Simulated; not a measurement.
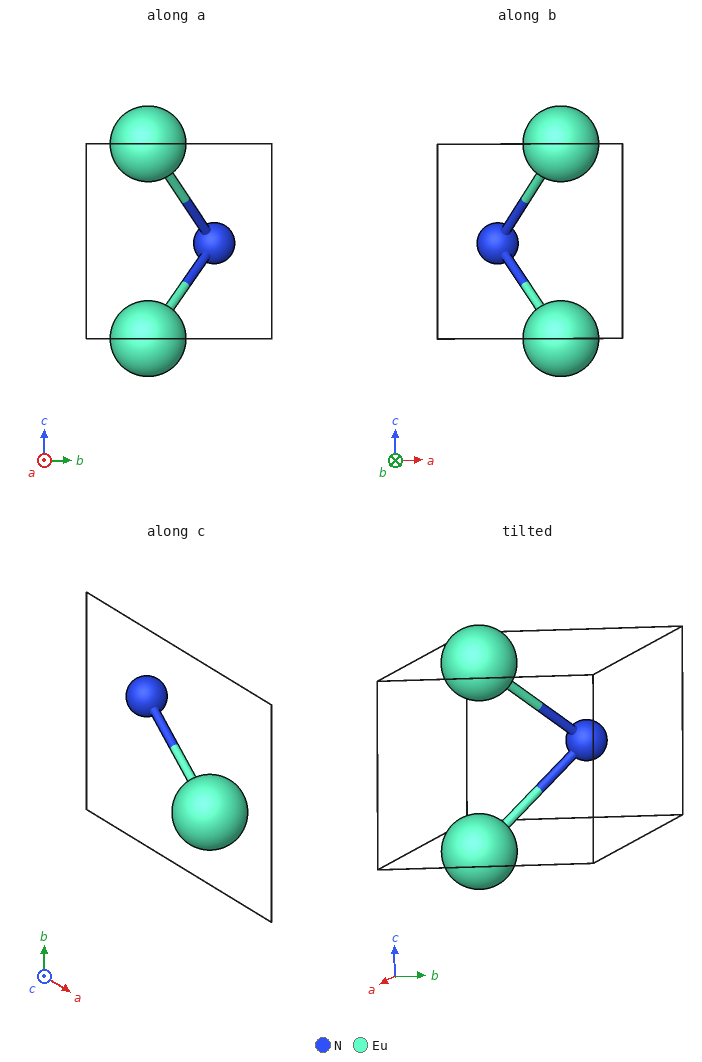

This ball-and-stick model is shown along the a axis, along the b axis, along the c axis and slightly off an axis. The wireframe shows the unit cell.

Lattice parameters: a = 3.509 Å, b = 3.518 Å, c = 3.152 Å, α = 90.13°, β = 89.77°, γ = 121.39°. Put a along x and b in the xy plane.

Write down what is shown as a POSCAR file, with free fractional coordinates to two decimals.

```
N Eu
1.0
     3.509    0.000    0.000
    -1.832    3.003    0.000
     0.013    0.000    3.152
N Eu
1 1
Direct
  0.33 0.69 0.49
  0.67 0.33 0.00
```

Starting structure: a structure type filled with these elements by a generator (whether the compound takes this form wasn't checked). The cell was then strained or its atoms displaced on purpose. It was set up as input for a calculation with the program.

Cost: the PBE+U single point behind this (2 atoms in its input) was stopped at its time limit after 74 s of wall time on 2 threads of AMD EPYC 9R45 (Zen 5), with a peak memory of 1.6 GiB. The host was shared, and the program was a development build.
